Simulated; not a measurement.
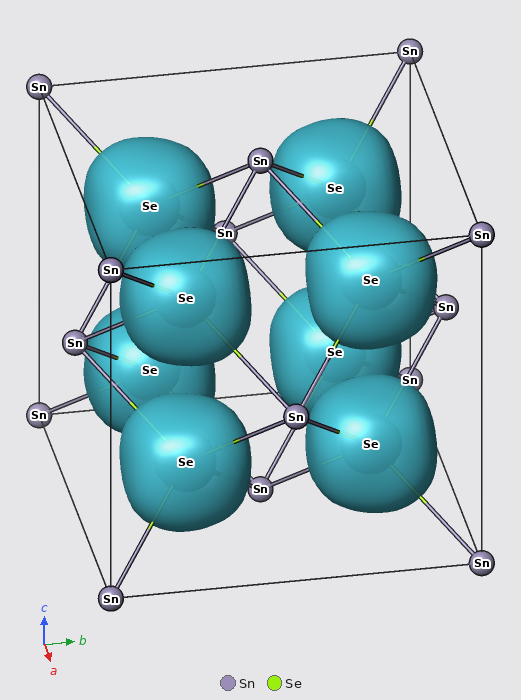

Figure. SnSe₂. Isosurface of the electron localisation function at 0.65 (cyan), seen at an oblique angle. Only the valence region is drawn (cores and ρ < 0.01 e/Å³ removed). Sticks mark near contacts.

Space group Fm-3m; started from the fluorite prototype, which need not be the ambient phase.

All numbers below come from DFT, HSE06, plane waves, PAW.

In a PAW calculation such maps are meaningful between the atoms, not at the nuclei.

```xyz
12
Lattice="6.8137 0.0000 0.0000 0.0000 6.8137 0.0000 0.0000 0.0000 6.8137" Properties=species:S:1:pos:R:3 pbc="T T T"
Sn    0.0000    0.0000    0.0000
Sn    3.4069    3.4069    0.0000
Sn    3.4069    0.0000    3.4069
Sn    0.0000    3.4069    3.4069
Se    1.7034    1.7034    1.7034
Se    5.1103    5.1103    1.7034
Se    5.1103    1.7034    5.1103
Se    1.7034    5.1103    5.1103
Se    5.1103    1.7034    1.7034
Se    1.7034    5.1103    1.7034
Se    1.7034    1.7034    5.1103
Se    5.1103    5.1103    5.1103
```

Q: Identify the bonds, lone pairs and shells in this picture.

A: The ELF exceeds this value in eight regions wrapped around Se (the valence shell of each), counted in one cell of 12 atoms. Any copies at cell faces, edges or corners count once.

Values along some short contacts:
Sn–Se (2.95 Å): the ELF is about 0.50 at the midpoint and 0.25 at its lowest between the atoms.

Time and hardware: the HSE06 single point behind this (3 atoms in its input) needed 31 s (wall time) on 2 threads of Intel Xeon Platinum 8488C (Sapphire Rapids). Command: `dft run input.yaml --threads 2 --pin off --max-ram 2211MiB --backend cpu --events-out ev --progress --plain --runs-dir out`. The host was shared, so the time is rough. The program was a development build.
